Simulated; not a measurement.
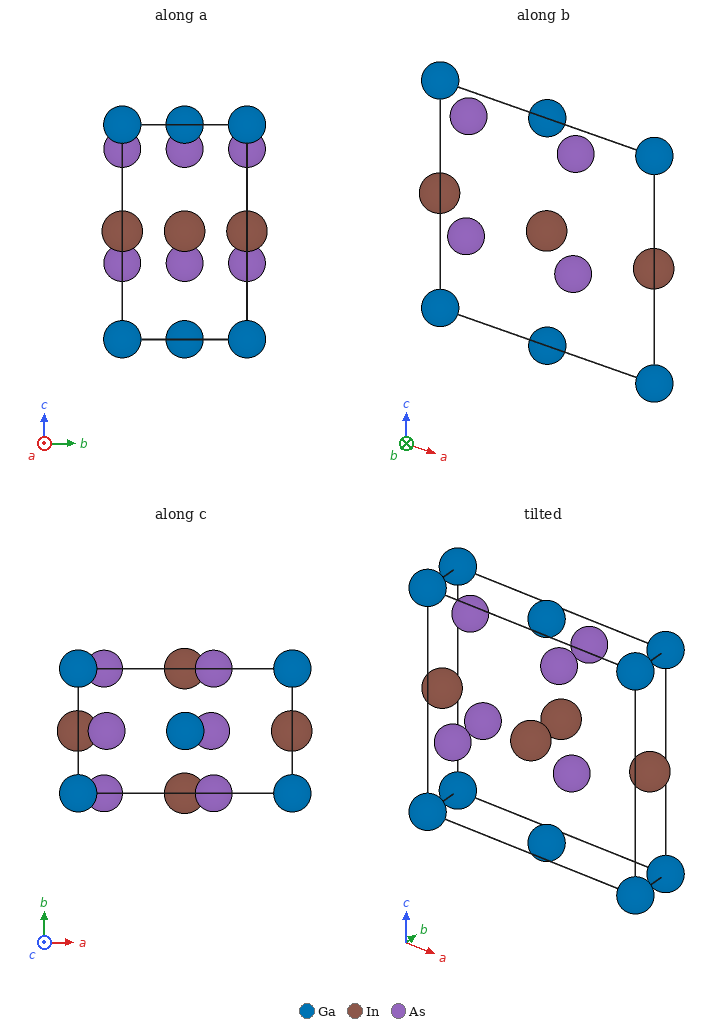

Drawn in the spheres-only manner and seen along the a axis, along the b axis, along the c axis and slightly off an axis. The parallelepiped is the conventional unit cell.

Lattice parameters: a = 7.2152 Å, b = 3.9624 Å, c = 7.2300 Å, α = 90.000°, β = 109.430°, γ = 90.000°.

### Put the structure into a CIF with its space group and independent sites, with free fractional coordinates to two decimals.

```cif
data_structure
_symmetry_space_group_name_H-M 'C m'
_symmetry_Int_Tables_number 8
_cell_length_a 7.2152
_cell_length_b 3.9624
_cell_length_c 7.2300
_cell_angle_alpha 90.000
_cell_angle_beta 109.430
_cell_angle_gamma 90.000
_cell_volume 194.93
loop_
_atom_site_label
_atom_site_type_symbol
_atom_site_symmetry_multiplicity
_atom_site_Wyckoff_symbol
_atom_site_fract_x
_atom_site_fract_y
_atom_site_fract_z
_atom_site_occupancy
Ga1 Ga 2 a 0.00 0.00 0.00 1
In1 In 2 a 0.00 0.50 0.50 1
As1 As 2 a 0.13 0.50 0.89 1
As2 As 2 a 0.12 0.00 0.36 1
```

Provenance: a structure type filled with these elements by a generator (whether the compound takes this form wasn't checked). The cell was then strained or its atoms displaced on purpose. It went into a calculation with the program.

The r2SCAN single point behind this (4 atoms in its input) needed 36 s on 4 threads (processor not recorded). The program was a development build.
